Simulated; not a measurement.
# Geometry relaxation, with input and output: SiC (part 2 of 2)

Continued. System: SiC (12 atoms in the cell). Method: DFT, PBE, plane-wave PAW, default files, scalar-relativistic, no spin polarisation; cutoff 420 eV, 16×16×3 k-mesh, Fermi–Dirac smearing of 0.02 eV. Its volume is 0.98 times that of the source entry. It belongs to a series of runs on one base structure; here: volume scaled by 0.98, ions relaxed.

Geometry of the input (Å; fractional positions):
```
1.5286  -2.6496  0.0000
1.5286  2.6496  0.0000
0.0000  0.0000  15.0204
Si 0.1667  0.8333  0.8577
Si 0.8333  0.1667  0.3577
Si 0.5001  0.4999  0.5245
Si 0.4999  0.5001  0.0245
Si 0.8334  0.1666  0.6912
Si 0.1666  0.8334  0.1912
C  0.5002  0.4998  0.6498
C  0.4998  0.5002  0.1498
C  0.1666  0.8334  0.9827
C  0.8334  0.1666  0.4827
C  0.8334  0.1666  0.8162
C  0.1666  0.8334  0.3162
```

### File rho_z.tsv
```
# z_ang	rho[e/angstrom^3]
# format = dft-planar-average/11
# lattice	1.528571501	-2.649596776	0.000000000
# lattice	1.528571501	2.649596776	0.000000000
# lattice	0.000000000	0.000000000	15.020407680
# sites	12
# site	14	1.528571501	1.766421943	12.883329172
# site	14	1.528571501	-1.766421943	5.373125331
# site	14	1.528571501	-0.000609272	7.878306774
# site	14	1.528571501	0.000609272	0.368102934
# site	14	1.528571501	-1.766974518	10.382482491
# site	14	1.528571501	1.766974518	2.872278651
# site	6	1.528571501	-0.000954663	9.760460841
# site	6	1.528571501	0.000954663	2.250257001
# site	6	1.528571501	1.766644851	14.760282762
# site	6	1.528571501	-1.766644851	7.250078922
# site	6	1.528571501	-1.766735492	12.259524345
# site	6	1.528571501	1.766735492	4.749320505
0.000000	6.219057e-1
0.139078	5.625760e-1
0.278156	4.775448e-1
0.417234	3.886938e-1
0.556311	3.135992e-1
0.695389	2.610994e-1
0.834467	2.311442e-1
0.973545	2.181349e-1
1.112623	2.162249e-1
1.251701	2.237780e-1
1.390778	2.437138e-1
1.529856	2.804150e-1
1.668934	3.358059e-1
1.808012	4.065970e-1
1.947090	4.838742e-1
2.086168	5.565310e-1
2.225246	6.136331e-1
2.364323	6.411999e-1
2.503401	6.258015e-1
2.642479	5.674483e-1
2.781557	4.823761e-1
2.920635	3.926799e-1
3.059713	3.164704e-1
3.198791	2.630514e-1
3.337868	2.325583e-1
3.476946	2.193845e-1
3.616024	2.176169e-1
3.755102	2.255538e-1
3.894180	2.460617e-1
4.033258	2.834160e-1
4.172335	3.393133e-1
4.311413	4.101504e-1
4.450491	4.867197e-1
4.589569	5.579754e-1
4.728647	6.135194e-1
4.867725	6.398245e-1
5.006803	6.235202e-1
5.145880	5.646501e-1
5.284958	4.795812e-1
5.424036	3.903447e-1
5.563114	3.147671e-1
5.702192	2.618891e-1
5.841270	2.317438e-1
5.980348	2.187573e-1
6.119425	2.171237e-1
6.258503	2.252549e-1
6.397581	2.460716e-1
6.536659	2.838156e-1
6.675737	3.400784e-1
6.814815	4.111143e-1
6.953892	4.876135e-1
7.092970	5.585487e-1
7.232048	6.135337e-1
7.371126	6.390322e-1
7.510204	6.219057e-1
7.649282	5.625760e-1
7.788360	4.775448e-1
7.927437	3.886938e-1
8.066515	3.135992e-1
8.205593	2.610994e-1
8.344671	2.311442e-1
8.483749	2.181349e-1
8.622827	2.162249e-1
8.761904	2.237780e-1
8.900982	2.437138e-1
9.040060	2.804150e-1
9.179138	3.358059e-1
9.318216	4.065970e-1
9.457294	4.838742e-1
9.596372	5.565310e-1
9.735449	6.136331e-1
9.874527	6.411999e-1
10.013605	6.258015e-1
10.152683	5.674483e-1
10.291761	4.823761e-1
10.430839	3.926799e-1
10.569917	3.164704e-1
10.708994	2.630514e-1
10.848072	2.325583e-1
10.987150	2.193845e-1
11.126228	2.176169e-1
11.265306	2.255538e-1
11.404384	2.460617e-1
11.543461	2.834160e-1
11.682539	3.393133e-1
11.821617	4.101504e-1
11.960695	4.867197e-1
12.099773	5.579754e-1
12.238851	6.135194e-1
12.377929	6.398245e-1
12.517006	6.235202e-1
12.656084	5.646501e-1
12.795162	4.795812e-1
12.934240	3.903447e-1
13.073318	3.147671e-1
13.212396	2.618891e-1
13.351473	2.317438e-1
13.490551	2.187573e-1
13.629629	2.171237e-1
13.768707	2.252549e-1
13.907785	2.460716e-1
14.046863	2.838156e-1
14.185941	3.400784e-1
14.325018	4.111143e-1
14.464096	4.876135e-1
14.603174	5.585487e-1
14.742252	6.135337e-1
14.881330	6.390322e-1
```

### File v_z.tsv
```
# z_ang	v_es[eV]	v_tot[eV]
# format = dft-planar-average/11
# xc	pbe
# density_cutoff_ev	1680
# datasets	Si=:simpson_from_first_knot:soft	C=:simpson_from_first_knot:soft
# lattice	1.528571501	-2.649596776	0.000000000
# lattice	1.528571501	2.649596776	0.000000000
# lattice	0.000000000	0.000000000	15.020407680
# sites	12
# site	14	1.528571501	1.766421943	12.883329172
# site	14	1.528571501	-1.766421943	5.373125331
# site	14	1.528571501	-0.000609272	7.878306774
# site	14	1.528571501	0.000609272	0.368102934
# site	14	1.528571501	-1.766974518	10.382482491
# site	14	1.528571501	1.766974518	2.872278651
# site	6	1.528571501	-0.000954663	9.760460841
# site	6	1.528571501	0.000954663	2.250257001
# site	6	1.528571501	1.766644851	14.760282762
# site	6	1.528571501	-1.766644851	7.250078922
# site	6	1.528571501	-1.766735492	12.259524345
# site	6	1.528571501	1.766735492	4.749320505
0.000000	-5.925259e0	-1.965564e1
0.139078	-5.850160e0	-1.962622e1
0.278156	-5.050965e0	-1.853655e1
0.417234	-3.933694e0	-1.682113e1
0.556311	-2.476372e0	-1.452253e1
0.695389	-3.777360e-1	-1.144632e1
0.834467	2.294876e0	-7.797567e0
0.973545	5.226796e0	-4.235519e0
1.112623	7.850691e0	-1.372100e0
1.251701	9.603211e0	3.814345e-1
1.390778	1.044142e1	1.080761e0
1.529856	1.043716e1	7.593375e-1
1.668934	9.281847e0	-1.002497e0
1.808012	6.861906e0	-4.150856e0
1.947090	3.724797e0	-8.027860e0
2.086168	4.036693e-1	-1.198905e1
2.225246	-2.709670e0	-1.562045e1
2.364323	-4.935953e0	-1.833319e1
2.503401	-5.932381e0	-1.968781e1
2.642479	-5.865188e0	-1.967269e1
2.781557	-5.046863e0	-1.856763e1
2.920635	-3.891296e0	-1.681704e1
3.059713	-2.412386e0	-1.449620e1
3.198791	-3.079417e-1	-1.141768e1
3.337868	2.366186e0	-7.779836e0
3.476946	5.296965e0	-4.243719e0
3.616024	7.919376e0	-1.381336e0
3.755102	9.667078e0	4.377446e-1
3.894180	1.049335e1	1.117232e0
4.033258	1.046686e1	7.264813e-1
4.172335	9.273185e0	-1.051165e0
4.311413	6.817586e0	-4.216993e0
4.450491	3.662114e0	-8.099479e0
4.589569	3.345054e-1	-1.206212e1
4.728647	-2.767154e0	-1.567488e1
4.867725	-4.965527e0	-1.835723e1
5.006803	-5.935593e0	-1.968075e1
5.145880	-5.851579e0	-1.964500e1
5.284958	-5.030284e0	-1.853360e1
5.424036	-3.882945e0	-1.678808e1
5.563114	-2.403498e0	-1.446589e1
5.702192	-2.919846e-1	-1.137868e1
5.841270	2.386355e0	-7.739343e0
5.980348	5.315249e0	-4.210699e0
6.119425	7.925084e0	-1.364851e0
6.258503	9.656088e0	4.362243e-1
6.397581	1.047039e1	1.097986e0
6.536659	1.043124e1	6.908684e-1
6.675737	9.219642e0	-1.110548e0
6.814815	6.753220e0	-4.287665e0
6.953892	3.600914e0	-8.168073e0
7.092970	2.914125e-1	-1.210933e1
7.232048	-2.783017e0	-1.568956e1
7.371126	-4.960875e0	-1.834178e1
7.510204	-5.925259e0	-1.965564e1
7.649282	-5.850160e0	-1.962622e1
7.788360	-5.050965e0	-1.853655e1
7.927437	-3.933694e0	-1.682113e1
8.066515	-2.476372e0	-1.452253e1
8.205593	-3.777360e-1	-1.144632e1
8.344671	2.294876e0	-7.797567e0
8.483749	5.226796e0	-4.235519e0
8.622827	7.850691e0	-1.372100e0
8.761904	9.603211e0	3.814345e-1
8.900982	1.044142e1	1.080761e0
9.040060	1.043716e1	7.593375e-1
9.179138	9.281847e0	-1.002497e0
9.318216	6.861906e0	-4.150856e0
9.457294	3.724797e0	-8.027860e0
9.596372	4.036693e-1	-1.198905e1
9.735449	-2.709670e0	-1.562045e1
9.874527	-4.935953e0	-1.833319e1
10.013605	-5.932381e0	-1.968781e1
10.152683	-5.865188e0	-1.967269e1
10.291761	-5.046863e0	-1.856763e1
10.430839	-3.891296e0	-1.681704e1
10.569917	-2.412386e0	-1.449620e1
10.708994	-3.079417e-1	-1.141768e1
10.848072	2.366186e0	-7.779836e0
10.987150	5.296965e0	-4.243719e0
11.126228	7.919376e0	-1.381336e0
11.265306	9.667078e0	4.377446e-1
11.404384	1.049335e1	1.117232e0
11.543461	1.046686e1	7.264813e-1
11.682539	9.273185e0	-1.051165e0
11.821617	6.817586e0	-4.216993e0
11.960695	3.662114e0	-8.099479e0
12.099773	3.345054e-1	-1.206212e1
12.238851	-2.767154e0	-1.567488e1
12.377929	-4.965527e0	-1.835723e1
12.517006	-5.935593e0	-1.968075e1
12.656084	-5.851579e0	-1.964500e1
12.795162	-5.030284e0	-1.853360e1
12.934240	-3.882945e0	-1.678808e1
13.073318	-2.403498e0	-1.446589e1
13.212396	-2.919846e-1	-1.137868e1
13.351473	2.386355e0	-7.739343e0
13.490551	5.315249e0	-4.210699e0
13.629629	7.925084e0	-1.364851e0
13.768707	9.656088e0	4.362243e-1
13.907785	1.047039e1	1.097986e0
14.046863	1.043124e1	6.908684e-1
14.185941	9.219642e0	-1.110548e0
14.325018	6.753220e0	-4.287665e0
14.464096	3.600914e0	-8.168073e0
14.603174	2.914125e-1	-1.210933e1
14.742252	-2.783017e0	-1.568956e1
14.881330	-4.960875e0	-1.834178e1
```

### Trajectory as extended XYZ (Å, eV, eV/Å), 2 frames, from step=1 to step=2
```
12
Lattice="1.5286 -2.6496 0.0000 1.5286 2.6496 0.0000 0.0000 0.0000 15.0204" Properties=species:S:1:pos:R:3:forces:R:3 step=1 energy=-5322.86549
Si    1.5286    1.7664   12.8833    0.0000   0.0004   0.0006
Si    1.5286   -1.7664    5.3731    0.0000  -0.0004   0.0006
Si    1.5286   -0.0006    7.8783    0.0000  -0.0006   0.0063
Si    1.5286    0.0006    0.3681    0.0000   0.0006   0.0063
Si    1.5286   -1.7670   10.3825    0.0000   0.0004  -0.0003
Si    1.5286    1.7670    2.8723    0.0000  -0.0004  -0.0003
C     1.5286   -0.0010    9.7605    0.0000  -0.0004  -0.0040
C     1.5286    0.0010    2.2503    0.0000   0.0004  -0.0040
C     1.5286    1.7666   14.7603    0.0000  -0.0003  -0.0010
C     1.5286   -1.7666    7.2501    0.0000   0.0003  -0.0010
C     1.5286   -1.7667   12.2595    0.0000  -0.0004  -0.0017
C     1.5286    1.7667    4.7493    0.0000   0.0004  -0.0017
12
Lattice="1.5286 -2.6496 0.0000 1.5286 2.6496 0.0000 0.0000 0.0000 15.0204" Properties=species:S:1:pos:R:3:forces:R:3 step=2 energy=-5322.86549
Si    1.5286    1.7664   12.8833    0.0000   0.0004   0.0005
Si    1.5286   -1.7664    5.3731    0.0000  -0.0004   0.0005
Si    1.5286   -0.0006    7.8783    0.0000  -0.0006   0.0064
Si    1.5286    0.0006    0.3681    0.0000   0.0006   0.0064
Si    1.5286   -1.7670   10.3825    0.0000   0.0004  -0.0003
Si    1.5286    1.7670    2.8723    0.0000  -0.0004  -0.0003
C     1.5286   -0.0010    9.7605    0.0000  -0.0004  -0.0040
C     1.5286    0.0010    2.2503    0.0000   0.0004  -0.0040
C     1.5286    1.7666   14.7603    0.0000  -0.0003  -0.0010
C     1.5286   -1.7666    7.2501    0.0000   0.0003  -0.0010
C     1.5286   -1.7667   12.2595    0.0000  -0.0004  -0.0017
C     1.5286    1.7667    4.7493    0.0000   0.0004  -0.0017
```

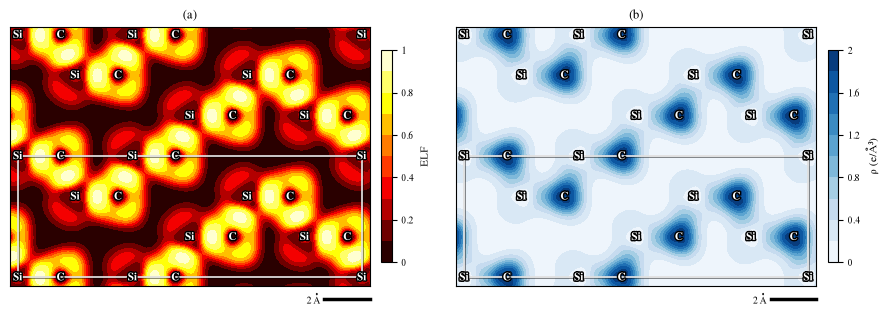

Figure 1. (a) ELF; (b) valence charge density (pseudo) on the (110) plane of the conventional cell. Atoms in the plane: Si and C. Si–C (1.87 Å): ρ is about 0.9 e/Å³ halfway; the ELF peaks at about 0.95 between the atoms, which marks localised, shared-pair bonding. Away from the nuclei the density in this plane falls to 0.05 e/Å³ at its lowest. The fields are those of the smooth PAW valence density.

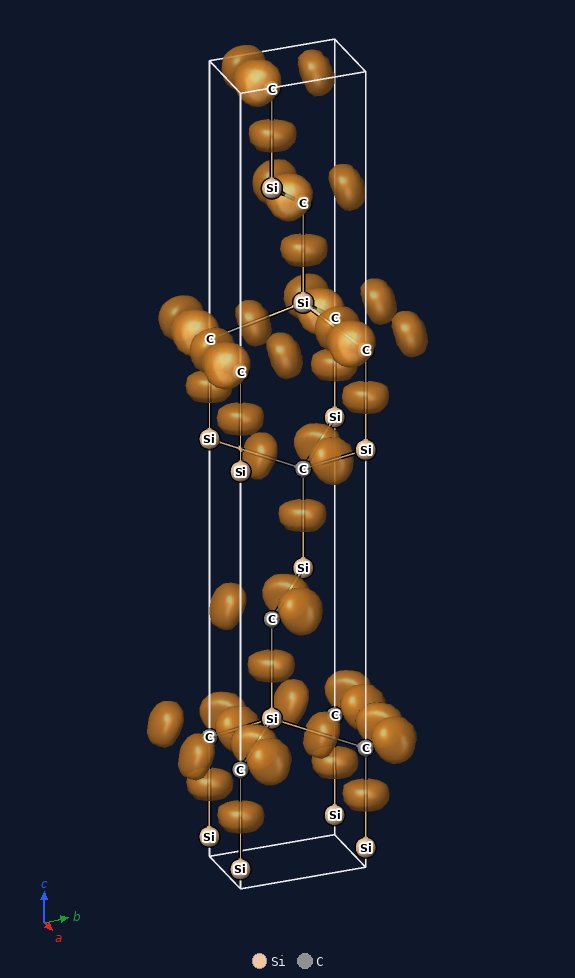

Figure 2. Isosurface of the electron localisation function at 0.85 (orange), seen slightly off an axis. Core shells and regions of very low density are left out. Sticks mark near contacts. The outline is the cell set on symmetry axes.

### Results in brief

- outcome: converged
- space group (tolerance 0.01 Å): P6₃mc (186)
- electrons treated: 48
- free energy: −5322.8655 eV
- Fermi energy: 10.790 eV
- gap on the k-point mesh: 2.01 eV
- pressure: 7.95 GPa
- final volume: 121.67 Å³
- field gradient V_zz (10²¹ V/m²): Si 0.22, Si 0.22, Si −0.0571, Si −0.0571, Si 0.26, Si 0.26, C 0.21, C 0.21 (the first 8 of 12 sites)
- largest force (length of the vector) at the end: 0.006 eV/Å
- final cell: a = 3.059 Å, b = 3.059 Å, c = 15.020 Å, α = 90.00°, β = 90.00°, γ = 120.04°
- hardware: 4 threads of Intel Xeon @ 2.90GHz (Ice Lake), 64 GiB of memory available, shared host
- wall time: 24 s (CPU time 94 s)
- peak memory: 0.93 GiB

Warnings of the run: the SCF threshold is looser than advised for the printed stress. The cell is under a pressure of 8.0 GPa at this level, so it is not at its equilibrium volume.
